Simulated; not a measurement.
# WS: what the fields show

```cif
data_structure
_symmetry_space_group_name_H-M 'P 1'
_symmetry_Int_Tables_number 1
_cell_length_a 3.7333
_cell_length_b 3.7333
_cell_length_c 7.4666
_cell_angle_alpha 60.000
_cell_angle_beta 60.000
_cell_angle_gamma 60.000
_cell_volume 73.59
loop_
_atom_site_label
_atom_site_type_symbol
_atom_site_fract_x
_atom_site_fract_y
_atom_site_fract_z
_atom_site_occupancy
W1 W 0.00000 0.00000 0.00000 1
S1 S 0.25000 0.25000 0.12500 1
W2 W 0.00000 0.00000 0.50000 1
S2 S 0.25000 0.25000 0.62500 1
```

Space group F-43m (the run itself found R3m); started from the zinc blende prototype, which need not be the ambient phase; the program warned that a starting moment wasn't kept; spin-polarised, but the moments vanished.

Level of theory: DFT PBEsol, scalar-relativistic, plane waves, PAW.

The density is the valence pseudo-density of a PAW calculation; it isn't the true density close to the nuclei.

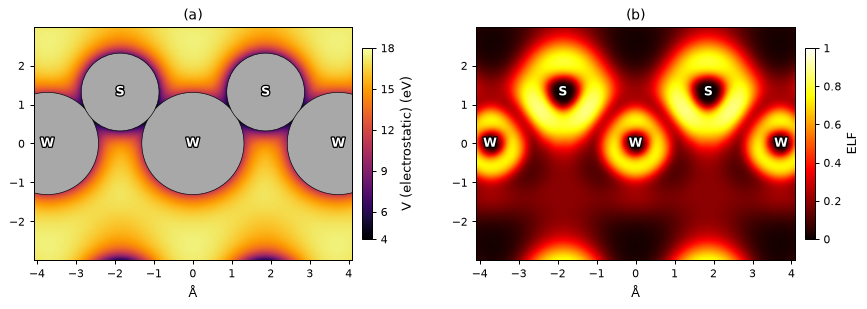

Figure 1. (a) electrostatic potential energy of an electron; (b) electron localisation function on the (11̄0) plane of the calculation cell. Grey discs cover the atomic cores in the potential map.

Q: Interpret the plot.

A: The plane passes through W and S nuclei. W–S (2.29 Å): the ELF peaks at about 0.85 in the valence shell of S, 0.7 Å from its nucleus, and is about 0.45 at the midpoint. The features right at W lie inside the PAW spheres, where the map follows smoothed inner orbitals and isn't to be read closely. Outside the cores the potential energy rises away from the atoms and is highest about 2.3 Å from the nearest atoms; its zero is arbitrary.

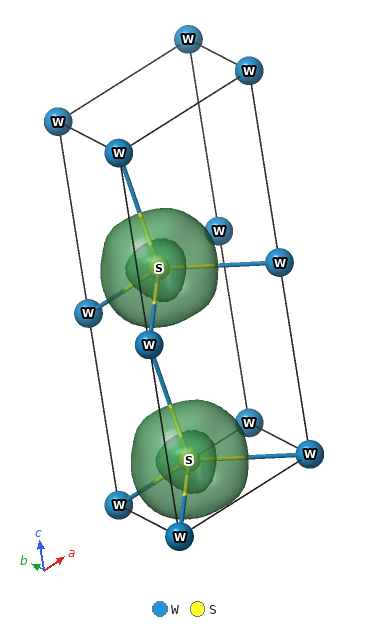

Figure 2. Isosurface of the ELF at 0.65 (green), seen slightly off an axis. Core shells and regions of very low density are left out. Sticks mark near contacts.

Q: Describe the localisation domains.

A: At this value the surface marks out two regions wrapped around S (the valence shell of each), counted in one cell of 4 atoms. Regions shared between cells count once.

Q: Does the calculation give a band gap?

A: It has no gap at the Fermi level in this calculation; for some compounds with open d or f shells that is a failure of the functional, or of the magnetic order tried, and not a property.

Run time: a run of the PBEsol single point behind this (4 atoms in its input) needed 64 s (wall time) on one thread of Intel Xeon at 2.7 GHz, with a peak memory of 0.65 GiB. Command: `dft run input.yaml --threads 1 --pin off --max-ram 2560MiB --backend cpu --events-out ev --progress --plain --runs-dir out`. The host was shared, so the time is rough. The program was a development build.
